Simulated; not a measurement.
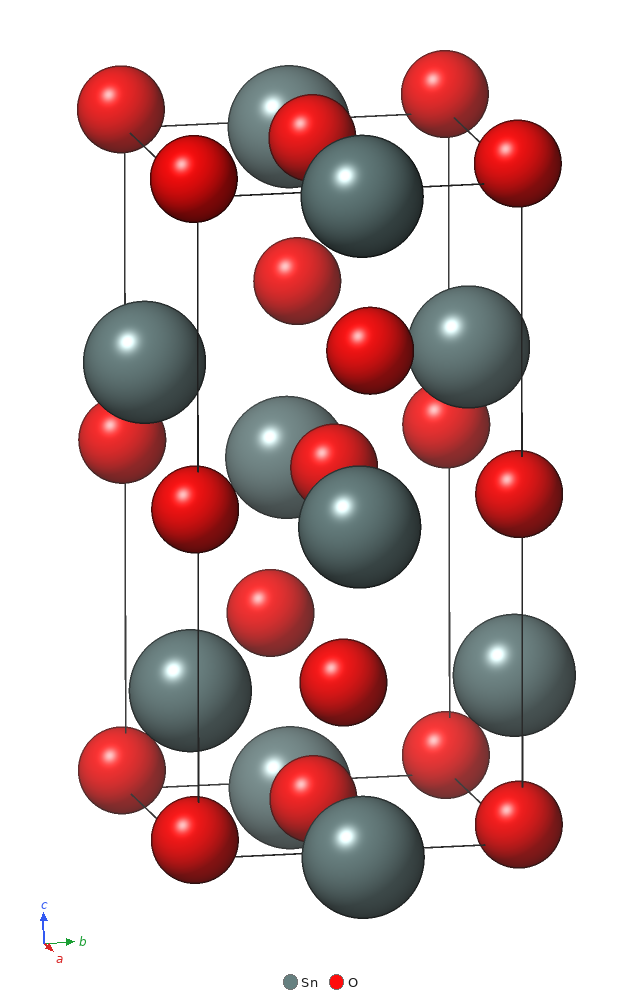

Spheres-only representation of a periodic structure, projected slightly off an axis. The parallelepiped is the simulation cell.

The input file of the run:
```yaml
crystal:
  lattice:
    - [4.1690187695, 0.0, -0.0003157289]
    - [0.0, 4.1302772998, 0.0]
    - [-0.0579278558, 0.0, 8.405522615]
  atoms:
    - { symbol: Sn, position: [0.5785383229, 0.9301346598, 0.7079479791] }
    - { symbol: Sn, position: [0.5785383229, 0.0698653402, 0.2079479791] }
    - { symbol: Sn, position: [0.0142129904, 0.4954408534, 0.4915828915] }
    - { symbol: Sn, position: [0.0142129904, 0.5045591466, 0.9915828915] }
    - { symbol: O, position: [0.4985544075, 0.467126581, 0.0263367487] }
    - { symbol: O, position: [0.4985544075, 0.532873419, 0.5263367487] }
    - { symbol: O, position: [0.9545873024, 0.5421541383, 0.7508604596] }
    - { symbol: O, position: [0.9545873024, 0.4578458617, 0.2508604596] }
    - { symbol: O, position: [0.954146451, 0.9986531394, 0.0232851156] }
    - { symbol: O, position: [0.954146451, 0.0013468606, 0.5232851156] }
basis:
  ecutwfc: 420
kpoints:
  mp_grid: { grid: [10, 10, 4] }
  band_path:
    path:
      - [0.0, 0.0, 0.0]
      - [0.0, 0.5, 0.0]
      - [0.0, 0.5, 0.5]
      - [0.0, 0.0, 0.5]
      - [0.0, 0.0, 0.0]
      - [-0.5, 0.0, 0.5]
      - [-0.5, 0.5, 0.5]
      - [0.0, 0.5, 0.0]
      - [-0.5, 0.5, 0.0]
      - [-0.5, 0.0, 0.0]
      - [0.0, 0.0, 0.0]
    npoints: 14
hamiltonian:
  xc: pbe
scf:
  occupations: { method: gaussian, width: 0.01 }
  n_extra_bands: 25
output:
  forces: true
  stress: true
  eigenvalues: true
  populations: true
  dos: { projected: true, de: 0.02, nscf_kmesh: { grid: [12, 12, 5] } }
  bader: true
  write_density: true
  write_potential: true
  elf: true
  volumetric_format: npy
```
Run as:
```sh
dft run input.yaml --threads 1 --pin off --max-ram 2560MiB --backend cpu --events-out ev --progress --plain --runs-dir out
```

The numbers come from DFT PBE, scalar-relativistic, plane waves, PAW, using a kinetic-energy cutoff of 420 eV, the zone sampled with 10×10×4 points, Gaussian smearing of 0.01 eV, no spin polarisation.

### How charged are the atoms, by the Bader scheme?

Sn +1.36 to +2.43 e; O -1.26 e.

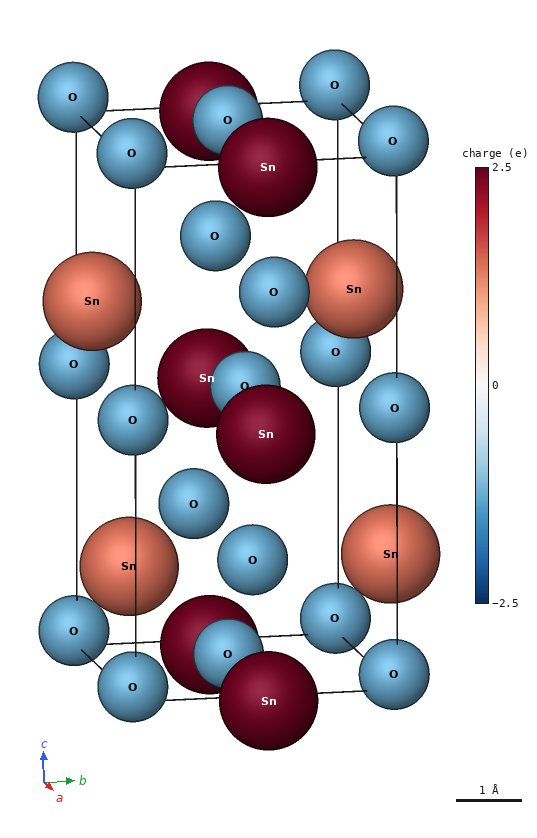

The atoms coloured by those charges.

Starting structure: a structure type filled with these elements by a generator (whether the compound takes this form wasn't checked). Earlier steps of the study may have refined or changed the cell and positions. It was run through an electronic-structure code as a DFT input.

Cost: the PBE single point behind this (10 atoms in its input) took 13 min on one thread of Arm Neoverse V1, with a peak memory of 1.5 GiB. The host was shared, and the program was a development build.
